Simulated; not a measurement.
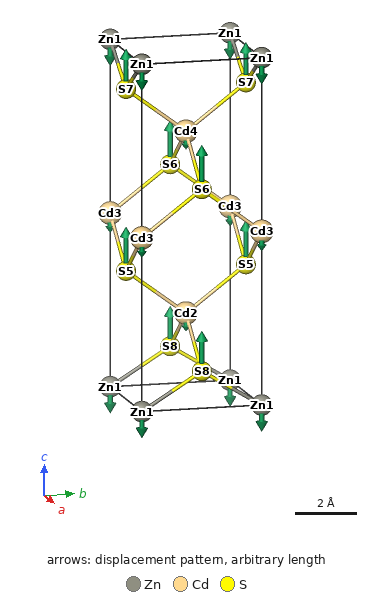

Lattice vibrations of solid ZnCd₃S₄ (a generated structure), at the zone centre. The optical levels lie at 48 (×2), 49 (×2), 70 (×2), 102, 111, 159, 222 (×2), 230, 243 (×4), 264 (×2), 281, 288 (×2) cm⁻¹. One mode is drawn. The green arrows give the relative displacements of the atoms. The picture is a ball-and-stick view of the cell of the calculation, seen slightly off an axis.

Level of theory: DFT PBE, scalar-relativistic, plane waves, PAW. Settings: plane-wave cutoff 420 eV; k-point mesh 8 × 8 × 4; occupations fixed; no spin polarisation.

Frequencies are those without the non-analytic (LO–TO) term.

> To which level does it belong?

The level at 230 cm⁻¹. This is the B₂ mode, optical level 8 of 12, counted from below (close levels taken together), infrared- and Raman-active by symmetry. All motion is along c; the kinetic energy is shared as S 74 %, Cd 15 %, Zn 11 %. Its infrared intensity is 18 (D/Å)²/amu.

A run of the PBE phonon calculation behind this took 32 min on 4 threads of Arm Neoverse V2, with a peak memory of 5.4 GiB. Launch command: `dft run input.yaml --threads 4 --pin off --max-ram 8192MiB --backend cpu --events-out ev --progress --plain --runs-dir out`. The host was shared, and the program was a development build.
